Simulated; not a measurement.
Given this structure, the end point of a relaxation with DFT PBE, scalar-relativistic, plane waves, PAW; the starting structure was generated, so it need not be a known form of this composition, written in its standard cell:

Space group P6_3/mmc (No. 194). a = 7.317 Å, b = 7.317 Å, c = 3.302 Å, α = 90.00°, β = 90.00°, γ = 120.00°
```
atom  site  symmetry       x       y       z
  Sn    2c      -6m2  0.3333  0.6667  0.2500
   P    6h       mm2  0.2918  0.1459  0.2500
```

What does the kinematic electron diffraction pattern along [001] look like at 120 kV (B = 0.8 Å²)?

The spots form a hexagonal net with both shortest vectors at d = 6.34 Å, 60.0° apart. They are 1 -1 0 (itself too weak to see) and 1 0 0 (itself too weak to see). The pattern has symmetry 6mm. Reflections such as 0 1 0, 1 -1 0, 1 0 0 are allowed by the space group alone, but for these atoms absent or too weak to see.

Strongest reflections with d > 1.95 Å, one of each family (|F|² from tabulated Gaussian fits of the electron scattering factors, times a small damping for the curvature of the Ewald sphere):

```
   hkl  d (Å)  I (strongest = 100)
 2 0 0  3.169                   89
2 -1 0  3.659                   24
3 -1 0  2.395                   19
 3 0 0  2.112                    7
```

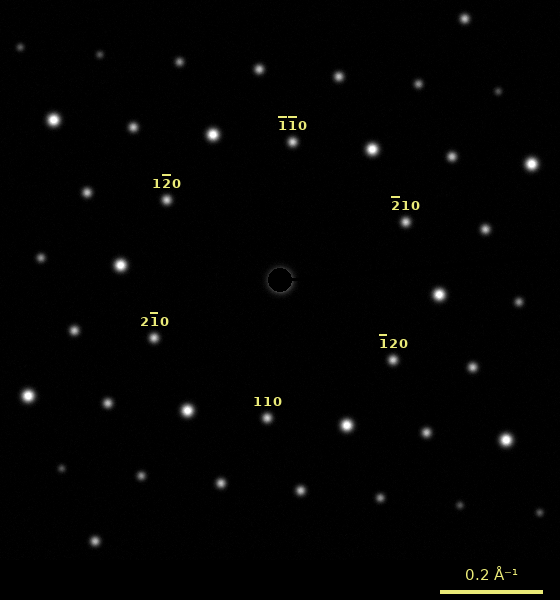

Calculated pattern, seen from the source side with [001] pointing towards the source.

Timing: the PBE cell relaxation behind this (8 atoms in its input) took 54 s of wall time on one thread (processor not recorded). The program was a development build.
